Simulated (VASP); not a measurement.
System: ZnCdS₂, space group Pna2_1, 16 atoms in the cell.

```
Zn Cd S
1.0
     6.94128    0.00000    0.00000
     0.00000    8.06497    0.00000
     0.00000    0.00000    6.57143
Zn Cd S
4 4 8
Cartesian
  0.5410 1.0166 6.5697
  6.4003 7.0484 3.2840
  2.9296 5.0491 3.2840
  4.0117 3.0159 6.5697
  0.6050 5.0318 6.5704
  6.3363 3.0332 3.2847
  2.8657 0.9993 3.2847
  4.0756 7.0656 6.5704
  6.2693 2.9191 5.8536
  6.4633 7.1642 5.6484
  0.6720 5.1459 2.5679
  0.4780 0.9008 2.3627
  4.1427 6.9515 2.5679
  3.9487 3.1317 2.3627
  2.9926 4.9333 5.6484
  2.7986 1.1134 5.8536
```

Level of theory: PBE, VASP PAW PBE potentials, release 64 (Zn, Cd, S), no spin polarisation, no spin-orbit coupling, 4×4×4 k mesh in the self-consistent step, 520 eV cutoff; code VASP 6.6.1.

Predict the main features of the density of states.

There is a gap; over the k points computed it is 1.48 eV. By projected weight, the top eV of the valence band is S p (76 %).

The density of states was taken on a 6×6×6 mesh with the tetrahedron method. LDA, GGA and most meta-GGA functionals understate gaps. The cell was built by a generator and needn't be a form met in nature.

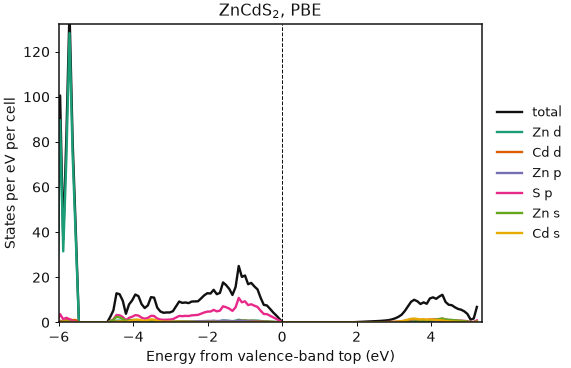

Density of states. Energies are counted from the top of the valence band. The partial curves are projected inside the PAW spheres; the rest of the total lies in parts that aren't drawn and between the spheres.

The VASP run behind this (16 atoms in its input) needed 4.6 min of wall time on 8 MPI ranks of AMD EPYC 9R45 (Zen 5). The command was `mpirun -np 8 vasp_std > vasp.out`. The host was shared, so the time is rough.
